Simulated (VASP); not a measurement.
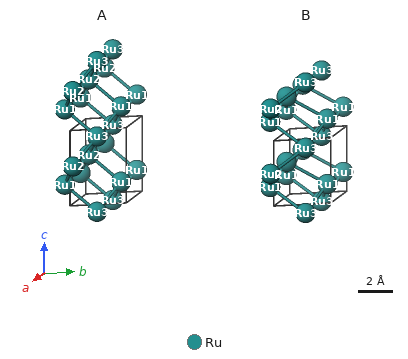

Two geometries of solid Ru (a generated structure, set up in P3_121), drawn at one scale. One is the start of a relaxation, the other its converged end. Style: ball-and-stick. Shown: the cell of the calculation, repeated 2 × 1 × 2 with one cell outlined, slightly off an axis.

These are results of VASP, Kohn-Sham DFT of a periodic cell, r2SCAN, VASP PAW PBE potentials, recommended, not measurements. Settings: plane-wave cutoff 600 eV; k-point mesh 6 × 6 × 4; occupations gaussian; smearing width 0.1 eV; no spin polarisation.

Question: Which of the two is the end point?

Answer: Structure A is the relaxed one. The run lets cell and atoms move. After 15 geometry steps the energy has fallen by 2834 meV per atom. Largest force component: 22 eV/Å at the start, 0.0025 eV/Å at the end. The pressure goes from 144.52 to 0.00 GPa. The largest moves relative to the cell, 0.37 Å, are those of Ru1, Ru2 and Ru3. Ru2 goes along +b. The drawn cell changes as follows: a = b 3.482 → 3.432 Å (−1.4 %), c 3.950 → 4.560 Å (+15.4 %); the volume changes by +12.2 %. Some distances before and after: Ru1–Ru2 1.892 → 2.494 Å, Ru1–Ru2 (another image) 2.740 → 2.499 Å. Bond angles that change, for instance: Ru2–Ru1–Ru3 65.5° → 93.0°, Ru2–Ru1–Ru3 156.3° → 179.8°, Ru2–Ru1–Ru3 161.2° → 179.9°. The space group (tolerance 0.01 Å) goes from P3_121 (No. 152) to R-3m (No. 166). At step 1 the optimiser overshot: the energy rose above the start, and later steps came back. The volume changes by over a tenth within one run on a fixed set of plane waves, so the end point should be relaxed again from the new cell. It ran on 1 thread of AMD EPYC 7R43 64-Core Processor (Zen 3), on a shared host.

Limits of the set-up: the k-point mesh may be coarse for a cell with partly filled bands.

Run time: the r2SCAN cell relaxation behind this (3 atoms in its input) took 29 min (wall time) on one MPI rank of AMD EPYC 7R43 (Zen 3). The command was `mpirun -np 1 vasp_std > vasp.out`. The machine was shared with other jobs.
